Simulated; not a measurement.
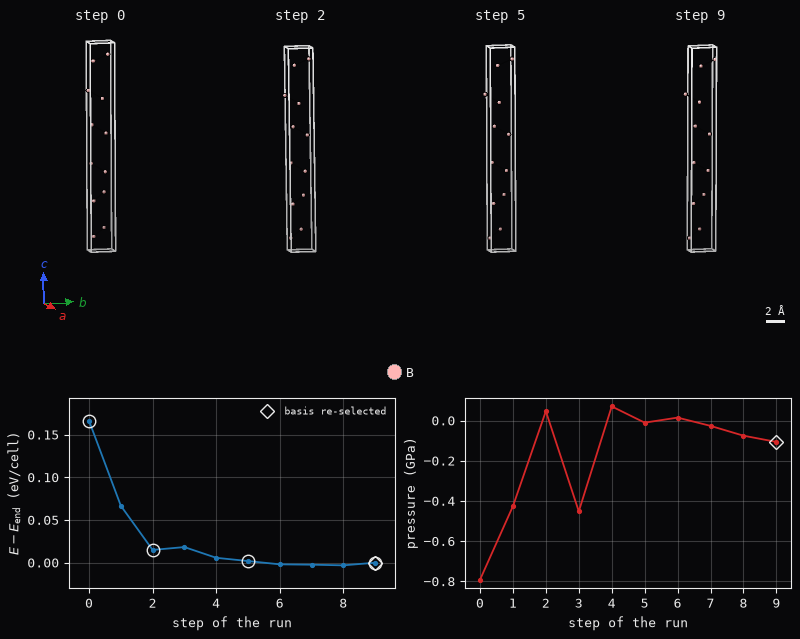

Frames of a relaxation of crystalline B (a generated structure, set up in P1) (coarse preliminary run), marked on the history of the run. Style: ball-and-stick. Shown: the cell of the calculation, slightly off an axis.

All numbers below come from DFT PBE, scalar-relativistic, plane waves, PAW.

The input:
```yaml
crystal:
  lattice:
    - [1.6337298289, 0.0, 0.0]
    - [-0.0007785624, 2.8591608714, 0.0]
    - [-0.4389510147, -0.2902560962, 23.8001274036]
  atoms:
    - { symbol: B, position: [0.5857623634, 0.7843495887, 0.9413717564] }
    - { symbol: B, position: [0.0779977994, 0.2793450809, 0.9051015548] }
    - { symbol: B, position: [0.4128893695, 0.6390447379, 0.2800541214] }
    - { symbol: B, position: [0.9038390267, 0.1365535005, 0.2446428199] }
    - { symbol: B, position: [0.5232382467, 0.7120739647, 0.562439074] }
    - { symbol: B, position: [0.0307933897, 0.2146422194, 0.5987963826] }
    - { symbol: B, position: [0.8789232635, 0.6143893686, 0.381820812] }
    - { symbol: B, position: [0.3864098707, 0.1163457051, 0.4177076244] }
    - { symbol: B, position: [0.0421803738, 0.0700242091, 0.7644598799] }
    - { symbol: B, position: [0.5340139085, 0.5655981053, 0.7291780954] }
    - { symbol: B, position: [0.0670652839, 0.6857673382, 0.1048526228] }
    - { symbol: B, position: [0.5568871042, 0.1818661818, 0.0695752562] }
basis:
  ecutwfc: 420
kpoints:
  mp_grid: { grid: [10, 6, 1] }
hamiltonian:
  xc: pbe
scf:
  occupations: { method: gaussian, width: 0.1 }
  lower_state_search: "off"
output:
  forces: true
  stress: true
  eigenvalues: true
relax:
  adjacent_minimum: "off"
  f_tol: 0.04
  max_steps: 70
  cell: { stress_tol: 0.4 }
```

Launched with:
```bash
dft run input.yaml --threads 1 --pin off --max-ram 2560MiB --backend cpu --events-out ev --progress --plain --runs-dir out
```

What happens along the run?

Over 8 accepted moves (9 points after the start) the energy falls by 0.166 eV per cell of the calculation. The largest force component goes from 0.25 to 0.025 eV/Å. Pressure: −0.79 GPa at the start and −0.11 GPa at the end. The SCF was repeated once at an unchanged geometry on a basis and grid sized afresh for the cell, which shifted the energy by 3.1 meV per cell of the calculation at most. The atom that moves furthest relative to the cell is B2 (0.70 Å along [3 2 0]). The drawn cell changes as follows: a 1.634 → 1.626 Å (−0.5 %), b 2.859 → 2.880 Å (+0.7 %), c 23.806 → 23.290 Å (−2.2 %), α 90.7° → 89.9°, β 91.1° → 90.2°; the volume changes by −1.9 %. Some distances before and after: B1–B2 1.864 → 1.855 Å, B10–B10 1.634 → 1.626 Å, B11–B12 1.848 → 1.855 Å. The space group stays P1 (No. 1). Energy changes below include the shifts from bases selected anew. From step 0 to 2: B12 moves most (0.36 Å), volume −2.1 %, energy −0.151 eV per cell of the calculation. From step 2 to 5: B2 moves most (0.23 Å), volume +0.2 %, energy −13.0 meV per cell of the calculation. From step 5 to 9: B2 moves most (0.29 Å), energy −2.0 meV per cell of the calculation.

Limits of the set-up: the k-point mesh may be coarse for a cell with partly filled bands.

Cost: the PBE cell relaxation behind this (12 atoms in its input) took 1.7 min of wall time on one thread of Arm Neoverse V2, with a peak memory of 0.36 GiB. The host was shared, so the time is rough. The program was a development build.
